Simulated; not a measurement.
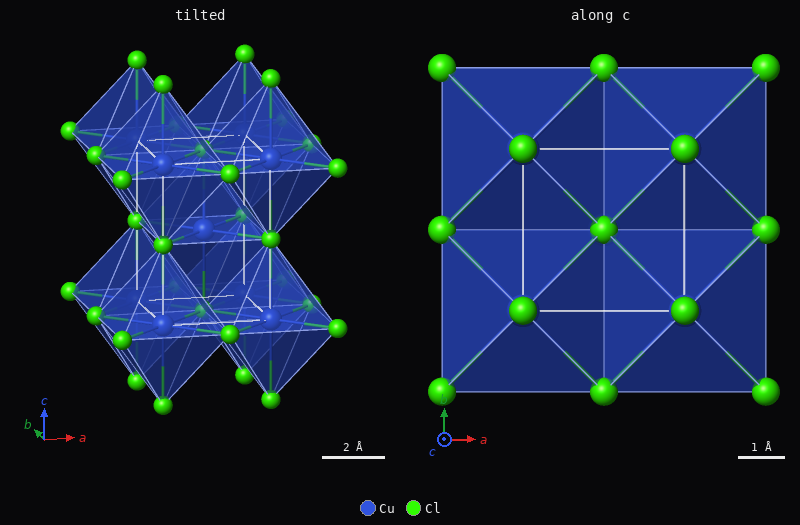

An orthographic polyhedral view of the structure, slightly off an axis and along the c axis. The conventional unit cell is drawn as a box. A few atoms beyond the faces are included.

CuCl, space group I4/mmm (No. 139), a = 3.593 Å, b = 3.593 Å, c = 5.339 Å, α = 90.00°, β = 90.00°, γ = 90.00°. The structure comes from a structure type filled with these elements by a generator (whether the compound takes this form wasn't checked). The cell was then strained or its atoms displaced on purpose. A calculation with the program used it as input.

This one geometry was computed with an electronic-structure code (DFT, plane waves, PAW) at three levels of theory: PBE, HSE06 and r2SCAN. It was relaxed with r2SCAN and then strained.

Which level gives the highest pressure at this volume, and what does that say about its equilibrium volume?

Highest: PBE (-0.6 GPa) and HSE06 (-0.2 GPa), which points to the largest equilibrium volume. Lowest, with the smallest volume: r2SCAN (-2.7 GPa). Levels within 0.5 GPa of each other can't be told apart.

How does the band gap change with the level of theory?

PBE: a gap of 0.13 eV, indirect; r2SCAN: a gap of 0.66 eV, indirect; HSE06: a gap of 2.07 eV, indirect.

Collect the results in a table.

| level | cutoff (eV) | k-mesh of the run's cell | gap (eV) | pressure (GPa) |
| --- | --- | --- | --- | --- |
| PBE | 420 | 8×8×8 | 0.13 | -0.6 |
| HSE06 | 420 | 6×6×6 | 2.07 | -0.2 |
| r2SCAN | 500 | 8×8×8 | 0.66 | -2.7 |

Gaps are taken on the k-mesh, the band path or extra points of each run.

Wall times with 2 atoms in the input: PBE single point, 0.94 s; r2SCAN single point, 2 s; HSE06 single point, 25 s. They ran on 4 threads (processor not recorded). This isn't a like-for-like benchmark. The program was a development build.
